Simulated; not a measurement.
Consider Mn.

Input file:

```
crystal:
  lattice:
    - [2.2343954762, 0.0, 0.0]
    - [0.0, 2.2343954762, 0.0]
    - [0.0, 0.0, 2.2343954762]
  atoms:
    - { symbol: Mn, position: [0.0, 0.0, 0.0] }
hamiltonian:
  xc: revpbe
  pseudopotentials:
    kind: paw
    paw:
      Mn: "pseudopotentials/Mn.paw"
basis:
  ecutwfc: 420
  fft_grid_basis: typed
kpoints:
  mp_grid: { grid: [15, 15, 15], shift: [0, 0, 0] }
magnetization:
  spin_polarized: false
scf:
  occupations: { method: fermi_dirac, width: 0.1 }
  lower_state_search: "off"
output:
  stress: true
  write_density: true
  write_potential: true
  elf: true
  volumetric_format: npy
```

Below, planes, directions and counts refer to the conventional cell (a = 2.23 Å, b = 2.23 Å, c = 2.23 Å, α = 90.00°, β = 90.00°, γ = 90.00°).

Space group Pm-3m; set up as Mn, simple cubic; a generated structure, not necessarily the stable one; changed on purpose from its base cell (volume × 0.92); computed pressure about 20 GPa in this cell; computed without spin polarisation.

These are results of DFT, revPBE, plane waves (420 eV) with PAW, scalar-relativistic, not measurements.

Question: What can the converged valence pseudo-density and electron localisation function tell about the bonding?

Answer: Mn–Mn (2.23 Å): the density is about 0.54 e/Å³ at the midpoint; the ELF is about 0.25 at the midpoint: no shared electron pair shows on this line.

Question: Metal or insulator at this level of theory?

Answer: It has no gap at the Fermi level at this level of theory.

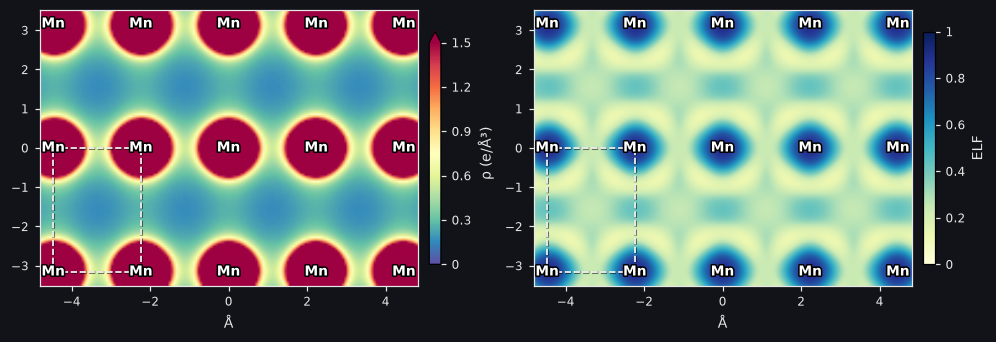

Computed valence pseudo-density and electron localisation function on the (101) plane of the conventional cell, in this order. 

The density is the valence pseudo-density of a PAW calculation; it isn't the true density close to the nuclei.

Cost: the revPBE equation of state behind this needed 1.4 s on 2 threads of Arm Neoverse V2. The host was shared with other jobs. The program was a development build.
